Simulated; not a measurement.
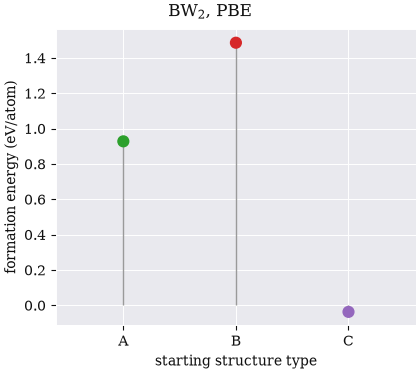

The plot gives the computed formation energy of each starting structure type for BW₂. The labels are replaced by letters. In alphabetical order the cases are: Li2Pt type; ZnCl2 type; cadmium chloride type.

How it was computed, with an electronic-structure code: a formula put on the sites of a structure type, uncorrected energy per atom over the elements' standard states (H N O F Cl as gases), plane-wave PAW DFT, cell and atoms relaxed at 0 K and 0 GPa, spin start parallel or as listed, metals to 4 meV/atom. Level: PBE, no spin polarisation.

- wave cutoff: 420 eV

The names give the starting types; a cell can relax into another structure.

**Which letter stands for which starting structure type?**

A: ZnCl2 type (0.928 eV/atom); B: Li2Pt type (1.486 eV/atom); C: cadmium chloride type (−0.037 eV/atom).

Run times: 3 timed runs behind this (PBE cell relaxation; inputs of 3 to 6 atoms) took 41 s to 3.2 min of wall time each, on one thread of Intel Xeon Platinum 8259CL (Skylake/Cascade Lake). The hosts were shared, so the times are rough. The program was a development build.
